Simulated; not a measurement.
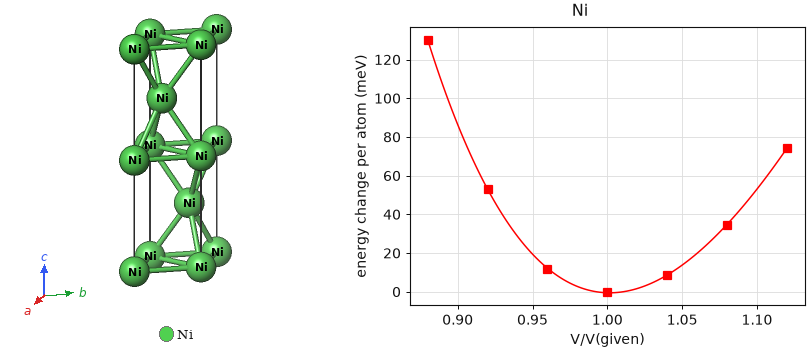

The figure shows the energy change per atom against V/V(given) for Ni, space group P6_3/mmc (No. 194). The conventional cell is drawn beside the plot.

The given structure:
```
CELL_PARAMETERS angstrom
2.45842 0.00000 0.00000
-1.22921 2.12905 0.00000
0.00000 0.00000 8.06260
ATOMIC_POSITIONS crystal
Ni 0.00000 0.00000 0.00000
Ni 0.00000 0.00000 0.50000
Ni 0.33333 0.66667 0.25000
Ni 0.66667 0.33333 0.75000
```

Computed with an electronic-structure code: plane-wave DFT, scalar-relativistic PAW made under PBE with cores redone for the functional, no dispersion; the given relaxed cell is scaled uniformly, energy at zero smearing counts from the unscaled cell, pressure at the given Fermi-Dirac smearing is positive in compression. Level: r2SCAN, spin-polarised. The state reached is ferromagnetic.

wave cutoff 500 eV; smearing width 0.05 eV; k mesh 16×16×5.

V(given) is 10.55 Å³/atom.

From this curve and the settings, what does the calculation give for the pressure and largest site moment at the same points?

The pressure falls from 37.32 GPa at V/V(given) 0.88 to −17.56 GPa at 1.12, and changes sign near 1.00. The largest site moment rises from 0.73 μB at V/V(given) 0.88 to 0.92 μB at 1.12.

| V/V(given) | pressure (GPa) | largest site moment (μB) |
| --- | --- | --- |
| 0.88 | 37.32 | 0.73 |
| 0.92 | 21.92 | 0.78 |
| 0.96 | 9.61 | 0.80 |
| 1.00 | −0.02 | 0.82 |
| 1.04 | −7.05 | 0.86 |
| 1.08 | −12.89 | 0.89 |
| 1.12 | −17.56 | 0.92 |

Caveats: search for a lower magnetic state is off.

Time and hardware: 7 timed runs behind this (r2SCAN equation of state; inputs of 4 atoms) took 1.7 to 9.8 min of wall time each (median 2.6 min), on one thread of Intel Xeon Platinum 8259CL (Skylake/Cascade Lake). Launch command: `dft run input.yaml --threads 1 --pin off --max-ram 3584MiB --backend cpu --events-out ev --progress --plain --runs-dir out`. The hosts were shared, and the program was a development build.
